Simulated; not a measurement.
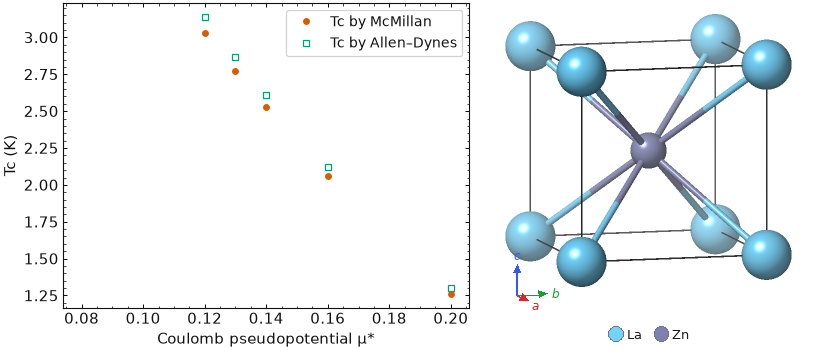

The plot gives the computed Tc by McMillan and Tc by Allen–Dynes against Coulomb pseudopotential μ* for LaZn, space group Pm-3m (No. 221) (cell built by us, not taken from a database). The cell is drawn beside the plot.

Structure:
```
CELL_PARAMETERS angstrom
3.76246 0.00000 0.00000
0.00000 3.76246 0.00000
0.00000 0.00000 3.76246
ATOMIC_POSITIONS crystal
La 0.00000 0.00000 0.00000
Zn 0.50000 0.50000 0.50000
```

Computed with an electronic-structure code: plane-wave density functional theory, PAW datasets, Methfessel-Paxton smearing 0.2 eV: electron-phonon coupling from a displaced supercell and closed forms of the transition temperature against the Coulomb pseudopotential; spin fluctuations left out. Level: PBE, no spin polarisation.

PAW set soft_2; wave cutoff 420 eV; k mesh 10×10×10; supercell (2, 2, 2); fine mesh 20×20×20.

The points at Coulomb pseudopotential μ* 0.08 and 0.10 are left out of the plot. What values does the calculation give there?

```json
{"Coulomb pseudopotential μ*": "0.08", "Tc by McMillan (K)": "4.14", "Tc by Allen–Dynes (K)": "4.33"}
{"Coulomb pseudopotential μ*": "0.10", "Tc by McMillan (K)": "3.57", "Tc by Allen–Dynes (K)": "3.72"}
```

Keep in mind: no spin-orbit coupling, which matters for these elements; not converged in the fine mesh; small supercell, couplings not converged in it.

Cost: the PBE phonon run behind this needed 58 s (wall time) on 8 threads of Arm Neoverse V2, with a peak memory of 2.5 GiB. Command: `dft run input.yaml --threads 8 --pin off --max-ram 15360MiB --backend cpu --events-out ev --progress --plain --runs-dir out`. The host was shared, so the time is rough. The program was a development build.
